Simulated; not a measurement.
System: BeTe, space group P6_3/mmc, 4 atoms in the cell, relaxed with r2SCAN; a = 4.031 Å, c = 8.144 Å (hexagonal axes). Starting point: PBE, built-in PAW set, no spin polarisation, no spin-orbit coupling, 6×6×2 k mesh, 420 eV cutoff, fixed occupations. Many-body step: G0W0 with empty bands 186, screening cutoff 80 eV and frequency treatment contour deformation.

In PBE the smallest gap over these k points is 2.73 eV, with direct gaps of 2.88 eV at M, 2.89 eV at H and 2.99 eV at (0.17, 0.33, 0.00).

What does G0W0 give?

Answer. Over the k points that were corrected, the smallest gap goes from 2.73 eV in PBE ((0.17, 0.33, 0.00) to H) to 3.69 eV in G0W0 ((0.17, 0.33, 0.00) to H), a change of +0.96 eV (+35 %). Counted from the valence top, the lowest empty level moves by +0.95 eV at M, +0.96 eV at H and +0.98 eV at (0.17, 0.33, 0.00); over the 12 points that were corrected the shifts run from +0.93 to +1.29 eV: a spread of 0.36 eV on a mean of 1.07 eV, so one scissor shift describes this level only roughly. The quasiparticle weight (renormalisation factor) lies between 0.75 and 0.79 for the top filled and first empty levels.

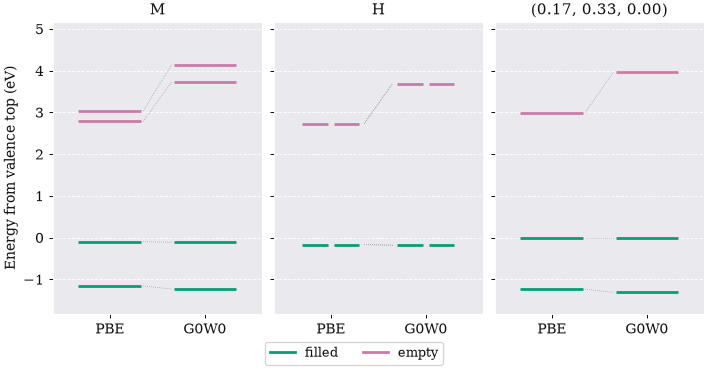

Levels at M, H and (0.17, 0.33, 0.00) in PBE and in G0W0, each set counted from its own valence top. Only the states that were corrected are drawn, so degenerate partners can be missing.

```
           k point  PBE direct gap (eV)  G0W0 direct gap (eV)
                 M                 2.88                  3.84
                 H                 2.89                  3.87
(0.17, 0.33, 0.00)                 2.99                  3.97
```

Spin-orbit coupling is left out, which matters for Te. The k mesh is thin for GW. The usual form of BeTe is zincblende. Bands, cutoffs and mesh are finite, so these values aren't at the basis limit.

Run time: the run behind this (4 atoms in its input) needed 48 s of wall time on 2 threads of Intel Xeon Platinum 8488C (Sapphire Rapids), with a peak memory of 0.6 GiB. Launch command: `dft run input.yaml --threads 2 --pin off --max-ram 3686MiB --backend cpu --events-out ev --progress --plain --runs-dir out`. The host was shared, so the time is rough. The program was a development build.
